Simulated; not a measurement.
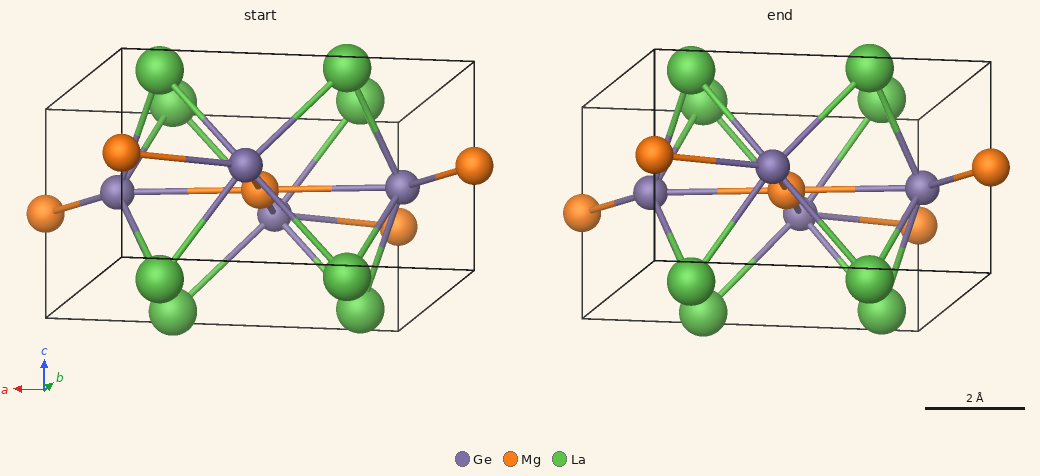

The structure of a crystal of La$_{2}$MgGe$_{2}$ (a generated structure, set up in P4/mbm) before (left) and after (right) a relaxation, at one scale.

The picture is a ball-and-stick view of the cell of the calculation, seen from a free direction.

The start is a swapped structure.

Computed with DFT, PAW plane waves, r2SCAN. (plane-wave cutoff 500 eV; k-point mesh 4 × 4 × 6; occupations methfessel paxton; smearing width 0.0242 eV; no spin polarisation; cell and atoms relaxed; at most 60 steps)

**Summarise the run.**

After 6 accepted moves (7 points after the start) the energy has risen by 166 meV per atom. With the target pressure of 20 GPa, the enthalpy E + pV changes by −64.3 meV per atom. The largest force component goes from 0.22 to 0.0031 eV/Å. Pressure: 10.73 GPa at the start and 20.00 GPa at the end. At 1 point the geometry stayed and the basis and grid were re-selected for the new cell (energy shift of 0.5 meV per atom at most each time). The largest moves relative to the cell, 0.007 Å, are those of La atoms. Largest moves by element: La 0.007 Å, Ge 0.002 Å. Mg stays in place. The drawn cell changes as follows: a = b 7.316 → 6.975 Å (−4.7 %), c 4.297 → 4.350 Å (+1.2 %); the volume changes by −8.0 %. Near-neighbour distances that change, for instance: La–La 3.672 → 3.514 Å, Ge–Mg 2.904 → 2.769 Å, Ge–Ge 2.534 → 2.412 Å, La–Mg 3.445 → 3.364 Å. Among the angles between lasting bonds that change: Ge–La–Ge 92.1° → 95.7°, Ge–La–Ge 87.9° → 91.2°, Ge–La–Ge 84.9° → 81.8°. The space group stays P4/mbm (No. 127).

Time and hardware: the run behind this (10 atoms in its input) took 6.1 min of wall time on 2 threads of Arm Neoverse V1. Launch command: `dft run input.yaml --threads 2 --pin off --max-ram 3584MiB --backend cpu --events-out ev --progress --plain --runs-dir out`. The host was shared with other jobs. The program was a development build.
